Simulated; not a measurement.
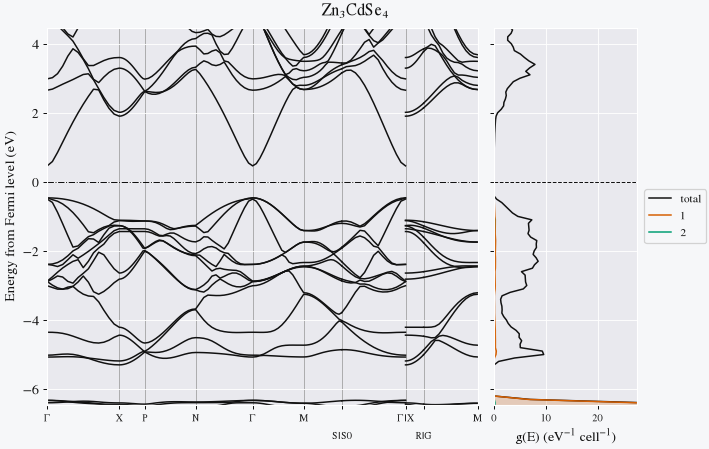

Band structure and density of states. Energies are counted from the Fermi level. The partial curves are projected on Löwdin-orthogonalised atomic shells; they sum to less than the total at higher energies, where shells without a projector contribute.

Calculation on Zn₃CdSe₄, space group I-42m (No. 121), 8 atoms in the cell.

DFT PBE, scalar-relativistic, plane waves, PAW, no spin polarisation, 8×8×8 k mesh, 420 eV cutoff, Gaussian smearing of 0.02 eV.

**The numbered curves are projections. Which is which? The candidates: Cd 4d, Zn 3d.**

1 is Zn 3d; 2 is Cd 4d.

**Read off the fundamental gap and say whether it is direct.**

The material is gapped. The gap along this path is 0.93 eV and direct: both edges lie at Γ.

The structure is an invented one, so it need not be a known or stable phase.

Run time: the PBE single point behind this (8 atoms in its input) took 8.6 min of wall time on one thread of Arm Neoverse V2, with a peak memory of 1.6 GiB. The host was shared, and the program was a development build.
